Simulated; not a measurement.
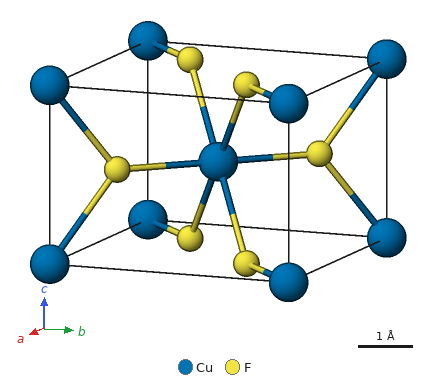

An orthographic ball-and-stick view of the structure, slightly off an axis. The parallelepiped is the conventional unit cell. Cell: a = 4.83 Å, b = 4.83 Å, c = 3.40 Å, α = 90.00°, β = 90.00°, γ = 90.00°.

Note that this is a generated cell, made by putting these elements into a known structure type (the compound may or may not exist in this form), and that it hasn't been relaxed. An electronic-structure calculation with the program was run on it.

Q: Describe the arrangement of the atoms.

A: Its composition is CuF$_{2}$. It belongs to space group P4_2/mnm (No. 136) and has a primitive tetragonal lattice. It belongs to the family called rutile. In the cell are 2 Cu, 4 F, which makes 2 formula units. Cu is coordinated by six F in a distorted octahedral arrangement at about 2.1 to 2.2 Å. The F atoms are each bonded to three Cu at about 2.1 to 2.2 Å. The bonds build a three-dimensional framework.

Method: DFT, PAW plane waves, r2SCAN; an energy cutoff of 500 eV, a 5×5×7 k-point grid, cold smearing of 0.048 eV, collinear spins.

Q: Which atoms carry magnetic moments in this run, and how do they order?

A: The state reached is antiferromagnetic. Sizes: Cu 0.8 μB; net moment 0.0 μB in the run's cell of 6 atoms.

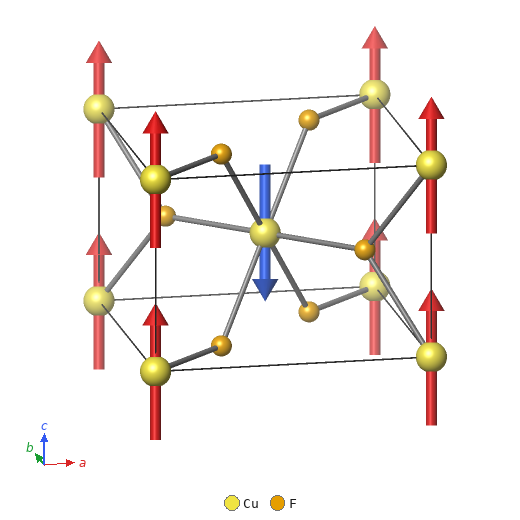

Site moments above 0.25 μB as arrows, small induced ones on non-metal atoms left out (red along the largest or up, blue against, purple across). The run's cell of 6 atoms is drawn.

Q: Does it come out as a metal, or with a gap?

A: A semiconductor at this level, with a gap of 0.42 eV on the k-mesh.

Q: Predict the Bader charges.

A: Cu +1.44 e; F -0.72 e.

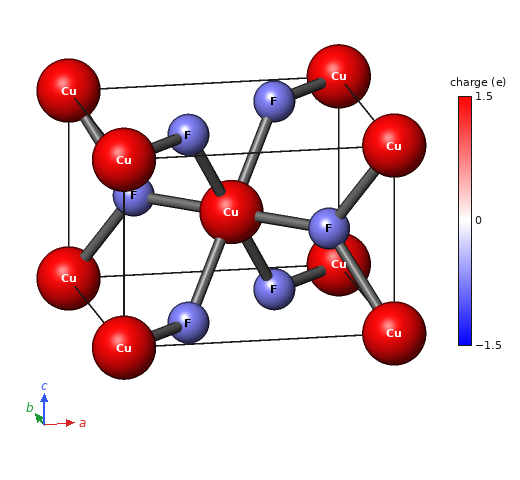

The atoms coloured by those charges. The run's cell of 6 atoms is drawn.

Q: Does this geometry sit at a stationary point of the energy?

A: No. The largest force is 0.62 eV/Å, on F. The pressure is -15.2 GPa, so the cell would contract.

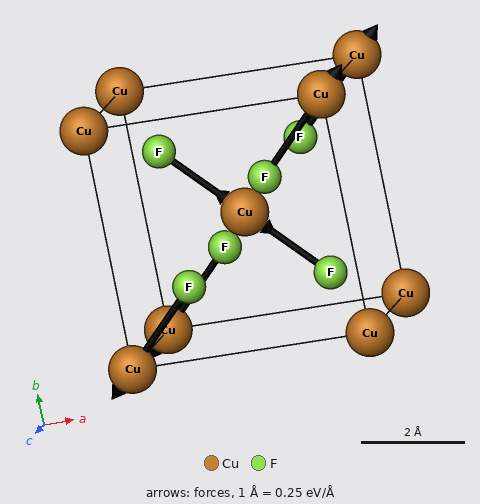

The forces as arrows. The run's cell of 6 atoms is drawn.

Cost: the run behind this (6 atoms in its input) took 2 min (wall time) on one thread (processor not recorded). The program was a development build.
